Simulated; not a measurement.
K$_{2}$P$_{2}$H$_{2}$O$_{7}$, 52 atoms, a = 8.16 Å, b = 8.23 Å, c = 11.15 Å, α = 82.63°, β = 84.57°, γ = 88.84°.

Space group P-1; not relaxed (largest force 0.8 eV/Å); computed pressure about −2 GPa in this cell.

All numbers below come from an electronic-structure code, DFT, r2SCAN, plane-wave PAW, default files, scalar-relativistic.

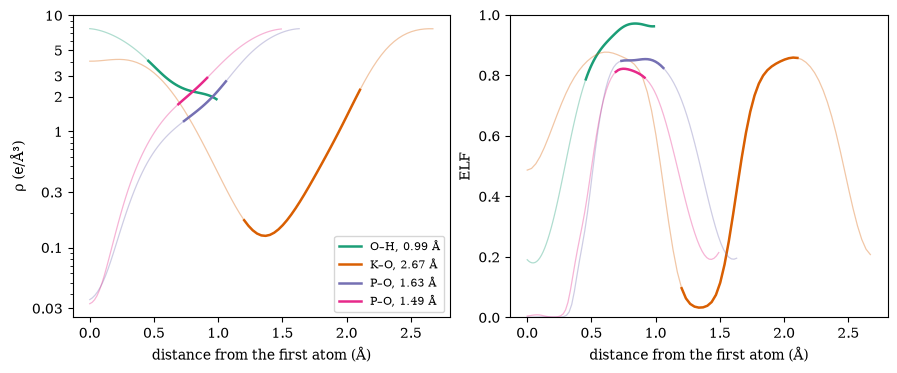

K$_{2}$P$_{2}$H$_{2}$O$_{7}$. Valence charge density (pseudo) and ELF along straight lines between neighbouring atoms. Thin, pale parts lie inside the atomic spheres.

In a PAW calculation such maps are meaningful between the atoms, not at the nuclei.

**Compare the contacts.**

O–H (0.99 Å): the density is about 3.7 e/Å³ at the midpoint; the ELF climbs to about 1 towards the hydrogen, as it does in any bond to H (a covalent bond by its length).
K–O (2.67 Å): the density is about 0.13 e/Å³ at the midpoint; the ELF is about 0.05 at the midpoint; a closed-shell, largely ionic contact.
P–O (1.63 Å): ρ is about 1.4 e/Å³ halfway; the ELF peaks at about 0.85 between the atoms (a polar covalent bond).
P–O (1.49 Å): ρ at the midpoint is about 1.9 e/Å³; the ELF peaks at about 0.80 between the atoms (a polar covalent bond).

Run time: the run behind this (52 atoms in its input) took 2.1 min of wall time on 4 threads of Arm Neoverse V1. The command was `dft run input.yaml --threads 4 --pin off --max-ram 8192MiB --backend cpu --events-out ev --progress --plain --runs-dir out`. The host was shared, and the program was a development build.
